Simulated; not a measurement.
Geometry relaxation, with input and output: Ge

System: Ge (slab, 6 atoms in the cell).
Method: DFT, PBE, all-electron LAPW, scalar-relativistic, no spin polarisation.

It belongs to a series of runs on one base structure; here: atoms relaxed, LAPW. Figures and captions count atoms from 1; the log counts them from 0 in places.

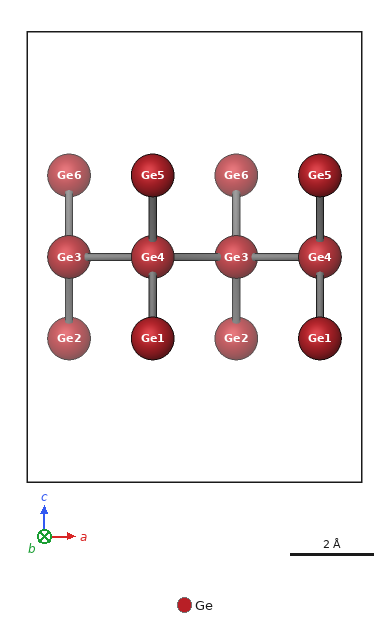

The input geometry (ball-and-stick view of the 2 × 1 repeat of the cell, with the vacuum cut short, along the b axis; atoms are numbered from 1 in the order of the input). Near neighbours in the crystal (not all of them lie inside the picture): Ge has 3 Ge at 2.46 to 2.48 Å; Ge has 4 Ge at 2.48 Å.

Summary

| quantity | value |
| --- | --- |
| outcome | converged |
| electrons in bands | 132 |
| free energy | −342694.8159 eV |
| Fermi energy | −0.422 eV |
| final volume | 471.08 Å³ |
| largest force (length of the vector) at the end | 0.002 eV/Å |
| hardware | 2 threads of Arm Neoverse V2, 24 GiB of memory available, shared host |
| wall time | 5.2 min (CPU time 10 min) |
| peak memory | 1.5 GiB |

The input
```yaml
crystal:
  lattice:
    - [4.0736070244, 0.0, 0.0]
    - [0.0, 5.7609503017, 0.0]
    - [0.0, 0.0, 20.0736]
  atoms:
    - { symbol: Ge, position: [0.75, 0.1190999919, 0.4011007003] }
    - { symbol: Ge, position: [0.25, 0.8809000081, 0.4011007003] }
    - { symbol: Ge, position: [0.25, 0.6227909738, 0.5000000004] }
    - { symbol: Ge, position: [0.75, 0.3772090262, 0.5000000004] }
    - { symbol: Ge, position: [0.75, 0.1190999904, 0.5988992993] }
    - { symbol: Ge, position: [0.25, 0.8809000096, 0.5988992993] }
kpoints:
  mp_grid: { grid: [8, 5, 1] }
scf:
  occupations: { method: fermi_dirac, width: 0.02 }
hamiltonian:
  xc: pbe
  pseudopotentials: { kind: all_electron, lapw: { basis_error: 0.001 } }
output:
  forces: true
  stress: true
  eigenvalues: true
relax:
  f_tol: 0.01
  max_steps: 12
efield:
  axis: 3
  amplitude: 0
  dipole_correction: true
```

Launched with:
```bash
dft run input.yaml --threads 2 --pin off --max-ram 4096MiB --backend cpu --events-out ev --progress --plain --runs-dir out
```

What the program printed
```
The last accepted step is kept in [file] (removed where the run ends without a failure and the disk answers)
LAPW: plane waves up to 9.437 Å⁻¹, error target 1.0e-3 eV per atom; small_component_spin mean_spin; Ge in spheres of 1.191 Å, 22 of its electrons in bands, Dirac shells [] (how accurate: hamiltonian.pseudopotentials.lapw.basis_error, Limitations)
Engine: dft, aarch64-unknown-linux-gnu
Pseudopotentials: kind: all_electron
Pseudopotential: Ge, LAPW, valence charge 22, lapw/all_electron/scalar/gaussian/Ge, Koelling and Harmon's equation, gaussian nucleus
Functional definition: PBE
  parameter kappa = 0.804
  parameter beta = 0.06672455060314922
  exchange = pbe_x(kappa = kappa, mu = beta*pi^2/3)
  correlation = pbe_c(beta = beta)
Crystal: 6 atoms, lattice volume = 471.084 Å³
Basis set: ecut = 339.3014549419711 eV, 6673 PW (Γ), exchange–correlation at level 2
Bands: 80, of which v1, the nominal top of the filled ones, is band 66 counted from 1 (65 counted from 0)
Symmetry: 4 space group operations
k-points: 15 of 40
Non-local potential: Ge, projectors of the file, none
Initial density: superposition of atomic densities (neutral atoms: chi_scale 0, normalization atom)
Initial wavefunctions: plane waves of lowest kinetic energy (no species holds an atomic orbital)
Functional: x = pbe(κ = 0.804, μ = 0.2195149727645171), c = pbe(β = 0.06672455060314922)
iter 1 solved again at ethr=1.22e-3 eV; its pass at ethr=1.00e-1 eV (dr2=1.61e0 eV) is discarded
SCF iter   1: F=—  HF=-342695.178032 eV  |F-HF|=—  |Δ(HF+E_count)|=         —  Δρ=1.35e-2  dr2=1.61e0  ethr=1.22e-3  p=0.000 e·Å  D=2.22e-14 V/Å  ΔV_dip=-0.00 eV  dr2_dipole=1.24e-17  V_vac-E_F(+/−)=5.65/5.65 eV  ⟨swp⟩=2.7  Hψ=7625  notcnv=0
efield: sawtooth ramp at fractional position 0.9500 (placed from the atoms, in the widest stretch of the axis that holds none; the zero of the levels goes with the place), width 0.1000; the density the first Hamiltonian is built on has a dipole p = 0.000 e·Å; the dipole correction subtracts the counter field D = 6.95e-14 V/Å, which shifts the + side's vacuum level by -0.00 eV against the − side's; the planar-averaged density in the ramp window peaks in size at 1.0e-6 e/Å³
preconditioner: auto → LDOS  [metal: Δε(μ)=0.023 eV  Ē_g=23.001 eV  σ=0.020 eV  W_gap=0.28  n_scr=96 (ndim 8)  ℏωp=15.7 eV  f_vac=0.650  D(μ)=5.06/eV (n_scr^D=18)  β→1.0]
SCF iter   2: F=—  HF=-342694.866792 eV  |F-HF|=—  |Δ(HF+E_count)|=   3.11e-1  Δρ=4.04e-3  dr2=2.02e-1  ethr=1.22e-3  p=0.000 e·Å  D=1.45e-11 V/Å  ΔV_dip=-0.00 eV  dr2_dipole=1.37e-17  V_vac-E_F(+/−)=5.00/5.00 eV  ⟨swp⟩=3.1  Hψ=3843  notcnv=0
SCF iter   3: F=—  HF=-342694.917518 eV  |F-HF|=—  |Δ(HF+E_count)|=   5.07e-2  Δρ=1.26e-3  dr2=2.60e-2  ethr=1.53e-4  p=-0.000 e·Å  D=-6.51e-12 V/Å  ΔV_dip=0.00 eV  dr2_dipole=6.92e-17  V_vac-E_F(+/−)=4.63/4.63 eV  ⟨swp⟩=4.0  Hψ=3933  notcnv=0
SCF iter   4: F=—  HF=-342694.817752 eV  |F-HF|=—  |Δ(HF+E_count)|=   9.98e-2  Δρ=5.86e-4  dr2=5.16e-3  ethr=1.97e-5  p=-0.000 e·Å  D=-3.81e-11 V/Å  ΔV_dip=0.00 eV  dr2_dipole=1.44e-18  V_vac-E_F(+/−)=4.64/4.64 eV  ⟨swp⟩=3.0  Hψ=3737  notcnv=0
SCF iter   5: F=—  HF=-342694.815746 eV  |F-HF|=—  |Δ(HF+E_count)|=         —  Δρ=2.73e-4  dr2=6.55e-4  ethr=3.91e-6  p=0.000 e·Å  D=1.46e-9 V/Å  ΔV_dip=-0.00 eV  dr2_dipole=1.38e-15  V_vac-E_F(+/−)=4.56/4.56 eV  ⟨swp⟩=3.0  Hψ=3680  notcnv=0
the basis was enlarged: its passes take 402.8 KiB over the memory plan, 2 of 2 planned eigensolver slots
iter 6 solved again at ethr=1.95e-8 eV; its pass at ethr=4.96e-7 eV (dr2=2.57e-5 eV) is discarded
SCF iter   6: F=—  HF=-342694.815896 eV  |F-HF|=—  |Δ(HF+E_count)|=   1.51e-4  Δρ=5.06e-5  dr2=2.57e-5  ethr=1.95e-8  p=-0.000 e·Å  D=-1.67e-10 V/Å  ΔV_dip=0.00 eV  dr2_dipole=8.66e-16  V_vac-E_F(+/−)=4.52/4.52 eV  ⟨swp⟩=2.0  Hψ=6043  notcnv=0
SCF iter   7: F=—  HF=-342694.815900 eV  |F-HF|=—  |Δ(HF+E_count)|=   4.01e-6  Δρ=1.94e-5  dr2=1.79e-6  ethr=1.95e-8  p=0.000 e·Å  D=8.24e-10 V/Å  ΔV_dip=-0.00 eV  dr2_dipole=1.17e-16  V_vac-E_F(+/−)=4.51/4.51 eV  ⟨swp⟩=3.0  Hψ=3531  notcnv=0
SCF iter   8: F=-342694.815902 eV  HF=-342694.815902 eV  |F-HF|=2.27e-7  |Δ(HF+E_count)|=   1.30e-6  Δρ=7.65e-6  dr2=2.01e-7  ethr=1.36e-9  p=0.000 e·Å  D=5.51e-10 V/Å  ΔV_dip=-0.00 eV  dr2_dipole=6.46e-19  V_vac-E_F(+/−)=4.51/4.51 eV  ⟨swp⟩=3.0  Hψ=3535  notcnv=0
SCF 1 converged in 8 iterations: F = -342694.815902 eV  dr2 = 2.01e-7
relax step   1: F+E_penalty+E_count = -342694.81590193 eV  Δ(F+E_penalty+E_count) = +0.000e0 eV  max|allowed force component| = 2.164e-3 eV/Å  Δτ_max = 0.0000 Å  (8 SCF iters, dr2 threshold 2.50e-6 eV, accepted)
Initial density: handed on by an earlier stage of this run
Initial wavefunctions: those handed on with the density
iter 1 solved again at ethr=1.50e-10 eV; its pass at ethr=1.00e-1 eV (dr2=1.98e-7 eV) is discarded
SCF iter   1: F=—  HF=-342694.815902 eV  |F-HF|=—  |Δ(HF+E_count)|=         —  Δρ=7.38e-6  dr2=1.98e-7  ethr=1.50e-10  p=0.000 e·Å  D=5.51e-10 V/Å  ΔV_dip=-0.00 eV  dr2_dipole=6.46e-19  V_vac-E_F(+/−)=4.51/4.51 eV  ⟨swp⟩=2.0  Hψ=4779  notcnv=0
efield: sawtooth ramp at fractional position 0.9500 (handed on by an earlier solve), width 0.1000; the density the first Hamiltonian is built on has a dipole p = 0.000 e·Å; the dipole correction subtracts the counter field D = 5.51e-10 V/Å, which shifts the + side's vacuum level by -0.00 eV against the − side's; the planar-averaged density in the ramp window peaks in size at 2.4e-7 e/Å³
preconditioner: auto → LDOS  [insulator: Δε(μ)=0.084 eV  Ē_g=22.816 eV  σ=0.020 eV  W_gap=0.78  n_scr=96 (ndim 8)  ℏωp=15.7 eV  f_vac=0.663  D(μ)=1.66/eV (n_scr^D=4)  ε∞_Penn≈1.5  β→1.0]
SCF iter   2: F=—  HF=-342694.815903 eV  |F-HF|=—  |Δ(HF+E_count)|=   1.10e-6  Δρ=2.35e-6  dr2=5.58e-8  ethr=1.50e-10  p=0.000 e·Å  D=5.00e-10 V/Å  ΔV_dip=-0.00 eV  dr2_dipole=3.73e-19  V_vac-E_F(+/−)=4.51/4.51 eV  ⟨swp⟩=3.0  Hψ=3626  notcnv=0
SCF iter   3: F=-342694.815902 eV  HF=-342694.815902 eV  |F-HF|=7.33e-9  |Δ(HF+E_count)|=   4.84e-7  Δρ=1.07e-6  dr2=6.35e-9  ethr=4.23e-11  p=0.000 e·Å  D=5.09e-10 V/Å  ΔV_dip=-0.00 eV  dr2_dipole=1.22e-21  V_vac-E_F(+/−)=4.51/4.51 eV  ⟨swp⟩=3.0  Hψ=3858  notcnv=0
SCF 2 converged in 3 iterations: F = -342694.815902 eV  dr2 = 6.35e-9
relax step   2: F+E_penalty+E_count = -342694.81590231 eV  Δ(F+E_penalty+E_count) = -3.867e-7 eV  max|allowed force component| = 2.217e-3 eV/Å  Δτ_max = 0.0000 Å  (3 SCF iters, accepted)
```

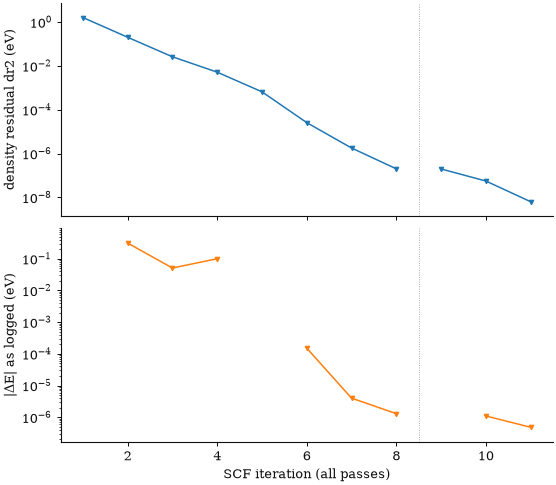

Convergence of the self-consistent field: density residual dr2 and size of the energy change against the SCF iteration. The dotted lines part the SCF passes of the relaxation: geometry steps, rejected trials and re-solves on a re-selected basis. The passes take 8 and 3 iterations.

```
SCF converged after 3 iterations
Free energy (F): -342694.815902 eV
Harris-Foulkes:  -342694.815902 eV  (|F-HF|=7.33e-9)
Internal energy: -342694.813293 eV  (E = F + TS)
E sigma→0 (E₀):  -342694.814598 eV
Entropy (-TS):   -0.002609 eV (-0.435 meV/atom)
Fermi energy:    -0.421635 eV
Dipole field:    D = 0.000000 V/Å  (p = 0.000000 e·Å, saw-weighted, corrected)
Work function:   Φ+ = 4.5110 eV   Φ− = 4.5110 eV
Levels:          The Fermi level and band energies are counted from a zero that moves with the ramp; work functions are not
--- Per-component energies (eV) ---
  E_band       = -7582.198335
  E_kinetic    = 349882.573495
  E_xc         = -13016.057427
  E_efield     = 0.000000  (sawtooth field / dipole correction)
  E_electrostatic = -679561.329361  (all electrons and nuclei)
  E_smearing   = -0.002609  (= −TS)
  E_closure    = 0.000000  (closes the sum)
  E_atoms      = -342670.799504  (free atoms, spherical and without spin; not in F)
  Σ components = -342694.815902   (vs F -342694.815902, Δ=0.00e0)
  Basis errors (estimates in eV, not in F): energy 4.8e-4 per atom: plane waves 4.5e-4 (2.7e-4 summed), levels above the bands 3.2e-130, relativity 7.9e-8, radial functions 3.3e-5, core shells 1.9e-10; eigenvalues (radial functions only) 1.1e-7; not estimated: angular momenta, meshes, grids; target (lapw.basis_error) 1.0e-3; muffin-tin radii Ge 1.191 Å
--- Forces (eV/Å), atoms counted from 1 ---
  atom   1  Ge     0.00000000     0.00102203     0.00063230
  atom   2  Ge     0.00000000    -0.00102203     0.00063230
  atom   3  Ge     0.00000000     0.00221696    -0.00000005
  atom   4  Ge     0.00000000    -0.00221696    -0.00000005
  atom   5  Ge     0.00000000     0.00102207    -0.00063225
  atom   6  Ge     0.00000000    -0.00102207    -0.00063225
  max |Σ_I F_I| component: 6.04e-11 eV/Å
--- Stress (GPa, compression-positive) ---
        0.250701       0.000000       0.000000
        0.000000       0.454456       0.000000
        0.000000       0.000000      -0.000496
  P = ⅓ Tr σ = 0.2349 GPa (2.349 kbar)
--- Band table (eV; the first three rows and the last of 15) ---
  k-point 0: bands = ["-163.9806", "-163.9796", "-163.8948", "-163.8948", "-163.8937", "-163.8937", "-111.1421", "-111.1412", "-111.0973", "-111.0952", "-111.0916", "-111.0890", "-111.0638", "-111.0638", "-111.0624", "-111.0624", "-111.0201", "-111.0201", "-111.0166", "-111.0166", "-110.9927", "-110.9927", "-110.9829", "-110.9829", "-25.0081", "-25.0066", "-24.9934", "-24.9635", "-24.9529", "-24.9207", "-24.9061", "-24.9053", "-24.8991", "-24.8943", "-24.8626", "-24.8380", "-24.8276", "-24.8238", "-24.8176", "-24.8150", "-24.8070", "-24.7675", "-24.7552", "-24.7547", "-24.7531", "-24.7376", "-24.7093", "-24.7057", "-24.6993", "-24.6944", "-24.6915", "-24.6732", "-24.6272", "-24.6262", "-12.0849", "-10.5976", "-9.3044", "-8.1292", "-5.7971", "-3.4391", "-3.2543", "-2.7244", "-2.4547", "-1.6143", "-1.0340", "-0.6195", "0.0370", "0.9112", "1.2353", "1.6821", "1.8796", "2.8259", "3.1040", "3.8063", "3.8500", "4.0744", "4.5721", "5.1157", "5.1891", "5.8324"]
  k-point 1: bands = ["-163.9806", "-163.9796", "-163.8948", "-163.8948", "-163.8937", "-163.8937", "-111.1421", "-111.1412", "-111.0973", "-111.0952", "-111.0916", "-111.0890", "-111.0638", "-111.0638", "-111.0624", "-111.0624", "-111.0201", "-111.0201", "-111.0166", "-111.0166", "-110.9927", "-110.9927", "-110.9829", "-110.9829", "-25.0058", "-25.0045", "-24.9923", "-24.9686", "-24.9487", "-24.9304", "-24.9096", "-24.9058", "-24.8990", "-24.8827", "-24.8624", "-24.8487", "-24.8302", "-24.8277", "-24.8220", "-24.8022", "-24.8006", "-24.7738", "-24.7575", "-24.7488", "-24.7430", "-24.7391", "-24.7102", "-24.7088", "-24.6989", "-24.6974", "-24.6865", "-24.6761", "-24.6287", "-24.6268", "-11.9404", "-10.5632", "-9.9619", "-7.3959", "-6.1131", "-3.7583", "-2.9561", "-2.5849", "-2.2417", "-1.5950", "-0.9372", "-0.8764", "0.2358", "0.7964", "1.0445", "1.3892", "1.7409", "2.9339", "3.4821", "3.9918", "3.9965", "4.3653", "4.7515", "4.8011", "5.4238", "5.5562"]
  k-point 2: bands = ["-163.9806", "-163.9796", "-163.8948", "-163.8948", "-163.8937", "-163.8937", "-111.1421", "-111.1412", "-111.0973", "-111.0952", "-111.0916", "-111.0890", "-111.0638", "-111.0637", "-111.0624", "-111.0624", "-111.0201", "-111.0201", "-111.0166", "-111.0166", "-110.9927", "-110.9927", "-110.9829", "-110.9829", "-25.0044", "-24.9945", "-24.9903", "-24.9808", "-24.9401", "-24.9388", "-24.9120", "-24.9107", "-24.9067", "-24.8620", "-24.8592", "-24.8572", "-24.8385", "-24.8363", "-24.8277", "-24.7904", "-24.7891", "-24.7743", "-24.7582", "-24.7546", "-24.7417", "-24.7236", "-24.7119", "-24.7070", "-24.7055", "-24.6977", "-24.6827", "-24.6816", "-24.6313", "-24.6278", "-11.5141", "-10.8316", "-10.5044", "-6.5043", "-6.3728", "-4.6930", "-2.1936", "-2.1831", "-1.6266", "-1.5802", "-1.5629", "-0.5663", "-0.4585", "0.1345", "1.3269", "1.4343", "1.9202", "2.9405", "4.1032", "4.2575", "4.2825", "4.4130", "4.6093", "5.0627", "5.2588", "5.3669"]
  k-point 14: bands = ["-163.9801", "-163.9801", "-163.8943", "-163.8943", "-163.8943", "-163.8943", "-111.1416", "-111.1416", "-111.0965", "-111.0965", "-111.0901", "-111.0901", "-111.0631", "-111.0631", "-111.0631", "-111.0631", "-111.0187", "-111.0187", "-111.0187", "-111.0187", "-110.9874", "-110.9874", "-110.9874", "-110.9874", "-25.0101", "-25.0101", "-25.0021", "-25.0021", "-24.9085", "-24.9085", "-24.9009", "-24.9009", "-24.8859", "-24.8859", "-24.8717", "-24.8717", "-24.8304", "-24.8304", "-24.7984", "-24.7984", "-24.7841", "-24.7841", "-24.7720", "-24.7720", "-24.7646", "-24.7646", "-24.7140", "-24.7140", "-24.7000", "-24.7000", "-24.6382", "-24.6382", "-24.6289", "-24.6289", "-10.0787", "-10.0787", "-8.5253", "-8.5253", "-7.5940", "-7.5940", "-3.1911", "-3.1911", "-2.9137", "-2.9137", "-1.2500", "-1.2500", "0.1347", "0.1347", "2.3130", "2.3130", "3.4009", "3.4009", "4.5493", "4.5493", "5.1933", "5.1933", "5.8232", "5.8232", "6.5454", "6.5454"]
--- Relaxed structure (2 steps of the walk, 2 accepted, 0 SCFs on fresh bases) ---
  F+E_penalty+E_count = -342694.81590231 eV   max|allowed force component| = 2.217e-3 eV/Å
  atoms:
    - { symbol: Ge, position: [0.7499999999999999, 0.1190999919, 0.4011007003] }
    - { symbol: Ge, position: [0.25, 0.8809000081000001, 0.4011007003] }
    - { symbol: Ge, position: [0.25, 0.6227909738, 0.5000000004] }
    - { symbol: Ge, position: [0.7499999999999999, 0.3772090262, 0.5000000004] }
    - { symbol: Ge, position: [0.7499999999999999, 0.1190999904, 0.5988992993000001] }
    - { symbol: Ge, position: [0.25, 0.8809000096, 0.5988992993000001] }
```

Trajectory as extended XYZ (Å, eV, eV/Å), 2 frames, from step=1 to step=2
```
6
Lattice="4.0736 0.0000 0.0000 0.0000 5.7610 0.0000 0.0000 0.0000 20.0736" Properties=species:S:1:pos:R:3:forces:R:3 step=1 energy=-342694.81590
Ge    3.0552    0.6861    8.0515    0.0000   0.0009   0.0006
Ge    1.0184    5.0748    8.0515    0.0000  -0.0009   0.0006
Ge    1.0184    3.5879   10.0368    0.0000   0.0022   0.0000
Ge    3.0552    2.1731   10.0368    0.0000  -0.0022   0.0000
Ge    3.0552    0.6861   12.0221    0.0000   0.0009  -0.0006
Ge    1.0184    5.0748   12.0221    0.0000  -0.0009  -0.0006
6
Lattice="4.0736 0.0000 0.0000 0.0000 5.7610 0.0000 0.0000 0.0000 20.0736" Properties=species:S:1:pos:R:3:forces:R:3 step=2 energy=-342694.81590
Ge    3.0552    0.6861    8.0515    0.0000   0.0010   0.0006
Ge    1.0184    5.0748    8.0515    0.0000  -0.0010   0.0006
Ge    1.0184    3.5879   10.0368    0.0000   0.0022   0.0000
Ge    3.0552    2.1731   10.0368    0.0000  -0.0022   0.0000
Ge    3.0552    0.6861   12.0221    0.0000   0.0010  -0.0006
Ge    1.0184    5.0748   12.0221    0.0000  -0.0010  -0.0006
```
